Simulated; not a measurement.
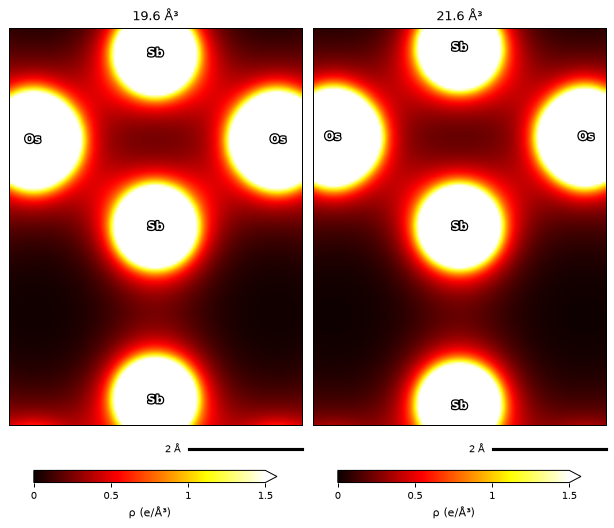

Sb2Os. The valence charge density (pseudo) of cells scaled evenly to different volumes (given per atom above each panel), on the (011̄) plane of each (indices in the axes of the cell below), at one length scale and on one colour scale.

A generated structure, not necessarily the stable one; computed without spin polarisation.

These are results of DFT PBE, scalar-relativistic, plane waves, PAW, not measurements.

Core electrons are frozen (PAW), and the valence fields are smoothed inside the atomic spheres.

The largest cell:

```
Sb Os
1.0
     0.00000    3.18976    3.18976
     3.18976    0.00000    3.18976
     3.18976    3.18976    0.00000
Sb Os
2 1
Cartesian
  1.5949 1.5949 1.5949
  4.7846 4.7846 4.7846
  0.0000 0.0000 0.0000
```

| volume (Å³/atom) | Sb–Os contact in the plane (Å) | ρ at its midpoint (e/Å³) | pressure (GPa) | 
| --- | --- | --- | --- |
| 19.63 | 2.674 | 0.481 | 22.2 | 
| 20.97 | 2.734 | ? | ? | 
| 21.64 | 2.762 | 0.420 | 4.2 | 

What values belong in the row with question marks?

Answer. Over the known rows ln ρ falls by 1.54 per Å of Sb–Os distance (the line through the two), which gives 0.439 e/Å³ at 2.734 Å; the calculation gives 0.439 e/Å³. For the pressure, a straight line in volume between the neighbouring rows gives 10.2 GPa; the calculation gives 9.1, lower because pressure rises ever faster on compression.

Cost: 3 timed runs behind this (PBE single point; inputs of 3 atoms) took 5.2 to 6.1 s of wall time each, on one thread of Arm Neoverse V2. Launch command: `dft run input.yaml --threads 1 --pin off --max-ram 2560MiB --backend cpu --events-out ev --progress --plain --runs-dir out`. The hosts were shared with other jobs. The program was a development build.
